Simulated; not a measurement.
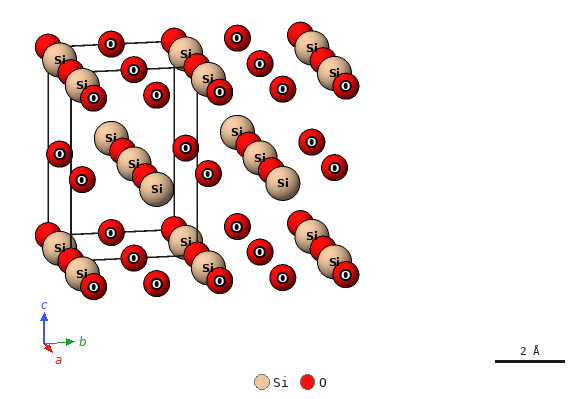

Solid SiO₂ (a generated structure, set up in Immm) (coarse preliminary run), before the relaxation. A ball-and-stick model of the conventional cell (2 times the calculation's cell), repeated 2 × 2 × 1 with one cell outlined, seen slightly off an axis. Lengths and directions refer to the drawn axes.

Computed with DFT PBE, scalar-relativistic, plane waves, PAW.

Input
```yaml
crystal:
  lattice:
    - [-1.63418833, 1.86955384, 2.81237259]
    - [1.63418833, -1.86955384, 2.81237259]
    - [1.63418833, 1.86955384, -2.81237259]
  atoms:
    - { symbol: Si, position: [0.0, 0.5, 0.5] }
    - { symbol: O, position: [0.5, 0.0, 0.5] }
    - { symbol: O, position: [0.0, 0.0, 0.0] }
basis:
  ecutwfc: 420
kpoints:
  mp_grid: { grid: [8, 8, 8] }
hamiltonian:
  xc: pbe
scf:
  occupations: { method: gaussian, width: 0.1 }
  lower_state_search: "off"
output:
  forces: true
  stress: true
  eigenvalues: true
relax:
  adjacent_minimum: "off"
  f_tol: 0.04
  max_steps: 70
  cell: { stress_tol: 0.4 }
```

Command:
```bash
dft run input.yaml --threads 1 --pin off --max-ram 2560MiB --backend cpu --events-out ev --progress --plain --runs-dir out
```

Question: Where does the relaxation end?

Answer: The atoms keep their places relative to the cell (all moves are under 0.005 Å). The drawn cell changes as follows: a 3.268 → 3.343 Å (+2.3 %), b 3.739 → 6.479 Å (+73.3 %), c 5.625 → 3.343 Å (−40.6 %); the volume changes by +5.3 %. Near-neighbour distances that change, for instance: Si1–O2 2.812 → 1.672 Å, Si1–O3 1.634 → 1.672 Å. New near contacts form: Si1–O2 (2.81 → 1.67 Å). The space group (tolerance 0.01 Å) goes from Immm (No. 71) to I4/mmm (No. 139). After 24 accepted moves (29 points after the start) the energy has fallen by 5.933 eV per cell of the calculation. All forces vanish by symmetry, so only the cell relaxes. Pressure: 22.84 GPa at the start and 0.06 GPa at the end. At 5 points the geometry stayed and the basis and grid were re-selected for the new cell (energy shift of 0.483 eV per cell of the calculation at most each time).

History of the run:

```
step  E − E(0), meV/atom  pressure, GPa  volume, Å³/atom                      note
   0                0.00          22.84           11.456                          
   1             -174.39           9.87           11.796                          
   2             -320.55           0.48           11.813                          
   3             -456.17          -4.68           11.578                          
   4             -614.35         -11.93           11.397                          
   5             -821.43         -16.56           10.907                          
   6            -1071.80         -18.12           10.375                          
   7            -1344.36         -18.09            9.832                          
   8            -1575.18          -7.78            9.290                          
   9            -1594.03          19.90            8.724                          
  10            -1620.80          -4.94            9.374                          
  11            -1625.60           5.62            9.048                          
  12            -1635.80          -0.35            9.184                          
  13            -1635.86          -0.02            9.173                          
  14            -1796.95          13.57            9.173  same geometry, new basis
  15            -1857.31           8.94            9.529                          
  16            -1894.37           4.80            9.889                          
  17            -1914.21           1.92           10.229                          
  18            -1919.38          -0.13           10.542                          
  19            -1950.75           3.48           10.542  same geometry, new basis
  20            -1961.47           2.00           10.900                          
  21            -1965.16           0.55           11.257                          
  22            -1963.70          -0.07           11.542                          
  23            -1964.38          -0.01           11.479                          
  24            -1974.42           0.58           11.479  same geometry, new basis
  25            -1975.25           0.35           11.723                          
  26            -1974.74           0.08           11.911                          
  27            -1977.43           0.22           11.911  same geometry, new basis
  28            -1977.09           0.03           12.069                          
  29            -1977.80           0.06           12.069  same geometry, new basis
```

The structure at the end:

```
CELL_PARAMETERS angstrom
-1.67156 3.23944 1.67156
1.67156 -3.23944 1.67156
1.67156 3.23944 -1.67156
ATOMIC_POSITIONS crystal
Si 0.00000 0.50000 0.50000
O 0.50000 0.00000 0.50000
O 0.00000 0.00000 0.00000
```

After the run, drawn alike:

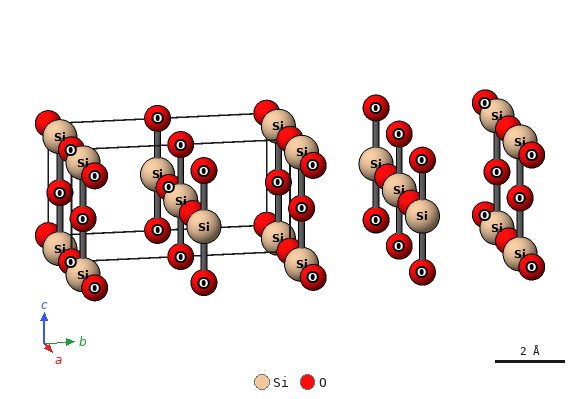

Cost: the PBE cell relaxation behind this (3 atoms in its input) took 2.9 min on one thread of AMD EPYC (Zen 3), with a peak memory of 0.36 GiB. The host was shared, and the program was a development build.
